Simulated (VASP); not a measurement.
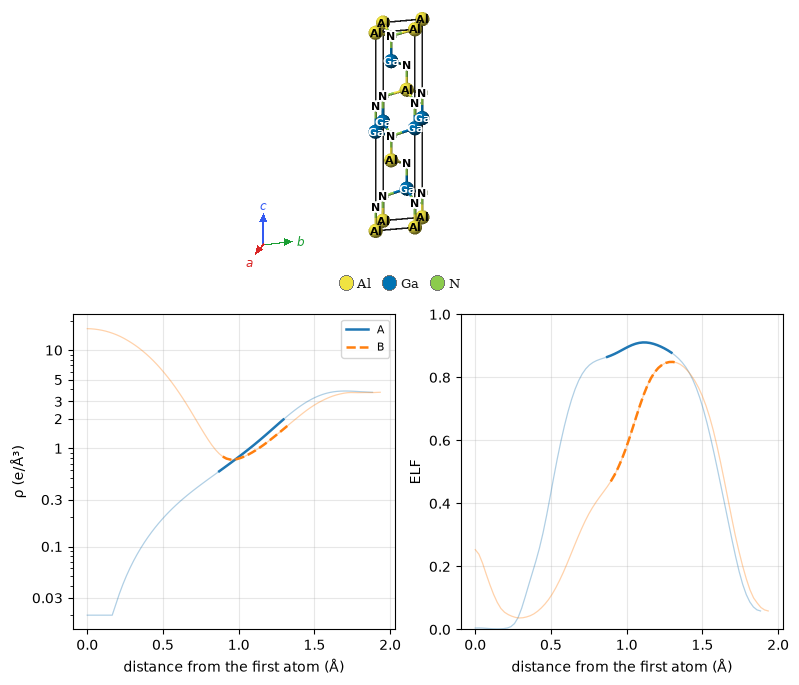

Figure 1: AlGaN2. Valence pseudo-density and electron localisation function along straight lines between neighbouring atoms. Thin, pale parts lie inside the atomic spheres. The structure is drawn too.

Space group R3m; a generated structure, not necessarily the stable one; computed pressure about 5 GPa in this cell.

These are results of VASP 6.6.1, Kohn-Sham DFT of a periodic cell, PBE, VASP PAW PBE potentials, recommended, not measurements.

The density is the valence pseudo-density of a PAW calculation; it isn't the true density close to the nuclei.

### Which curve belongs to which contact (Al–N and Ga–N)? The first atom named is at distance zero.

Curve A: Al–N (1.88 Å): ρ is about 0.7 e/Å³ halfway; the ELF peaks at about 0.90 between the atoms, as expected for a shared but strongly polarised pair. Curve B: Ga–N (1.93 Å): the density is about 0.77 e/Å³ at the midpoint; the ELF peaks at about 0.85 in the valence shell of N, 0.6 Å from its nucleus, and is about 0.55 at the midpoint.

The PBE single point behind this (4 atoms in its input) took 3 min of wall time on one MPI rank of Intel Xeon Platinum 8559C (Emerald Rapids). Launch command: `mpirun -np 1 vasp_std > vasp.out`. The host was shared with other jobs.
